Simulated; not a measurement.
System: FeO, space group F-43m (No. 216) (cell built by us, not taken from a database).

Structure:
```yaml
crystal:
  lattice:
    - [0.00000, 2.37332, 2.37332]
    - [2.37332, 0.00000, 2.37332]
    - [2.37332, 2.37332, 0.00000]
  atoms:
    - { symbol: Fe, position: [0.00000, 0.00000, 0.00000] }
    - { symbol: O, position: [0.25000, 0.25000, 0.25000] }
```

One of the inputs:
```
crystal:
  lattice:
    - [0.0, 2.3733177188, 2.3733177188]
    - [2.3733177188, 0.0, 2.3733177188]
    - [2.3733177188, 2.3733177188, 0.0]
  atoms:
    - { symbol: Fe, position: [0.0, 0.0, 0.0], spin: 3.69 }
    - { symbol: O, position: [0.25, 0.25, 0.25] }
basis:
  ecutwfc: 420
  ecutrho_ratio: 4
kpoints:
  mp_grid: { grid: [6, 6, 6] }
hamiltonian:
  xc: pbe
  hubbard: { sites: [{ species: Fe, l: d, u_eff: 4.0 }] }
scf:
  occupations: { method: gaussian, width: 0.05 }
output:
  forces: true
  stress: true
  eigenvalues: true
  populations: true
  hubbard: { sites: [{ species: Fe, l: d }] }
magnetization:
  spin_polarized: true
```

Command:
```bash
dft run input.yaml --threads 2 --pin off --max-ram 2662MiB --backend cpu --events-out ev --progress --plain --runs-dir out
```

Computed with an electronic-structure code: plane-wave density functional theory, PAW datasets, Gaussian smearing 0.05 eV: several starts of the open shells under a Hubbard U at the geometry and magnetic order given; energies are counted from the lowest state found. Level: PBE+U, collinear spin. Hubbard U_eff: Fe 4 eV.

- PAW set: soft_2
- wave cutoff: 420 eV
- k mesh of first row: 6×6×6

Key: 1 = carried from the relaxation (signs u) 3.7 μB; 2 = from atoms, symmetry kept, no search for lower states (signs u) 3.7 μB; 3 = from atoms, default search (signs u) 3.7 μB; 4 = from atoms, wider search (signs u) 3.7 μB.

Predict the energy relative to the first start of each start.

Among these starts the lowest are no. 1, no. 3 and no. 4, which are equal within what the calculation resolves; no. 2 is 342 meV/atom higher. In rising order: no. 1 (0), no. 3 (0), no. 4 (0), no. 2 (342), in meV/atom. The largest moment, in μB, is 3.358 for no. 1, 3.520 for no. 2, 3.358 for no. 3 and 3.358 for no. 4. The pressure, in GPa, is −0.02 for no. 1, −6.88 for no. 2, −0.02 for no. 3 and −0.02 for no. 4. The gap on the k mesh, in eV, is 0.148 for no. 1, 0.000 for no. 2, 0.148 for no. 3 and 0.148 for no. 4.

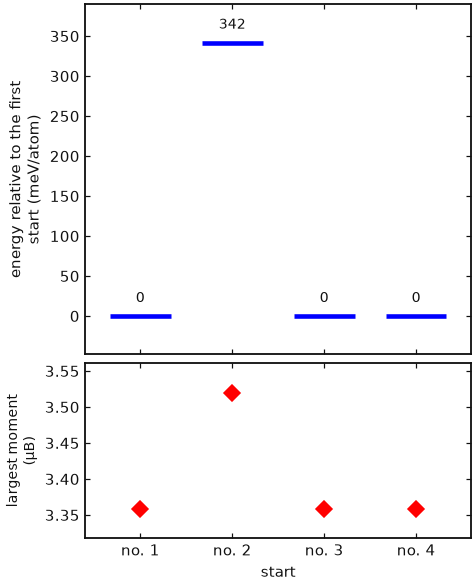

Run times: 4 of the runs behind this (PBE+U single point; inputs of 2 atoms) took 1.6 to 46 s of wall time each, on 2 threads of Arm Neoverse V1. The hosts were shared with other jobs. The program was a development build.
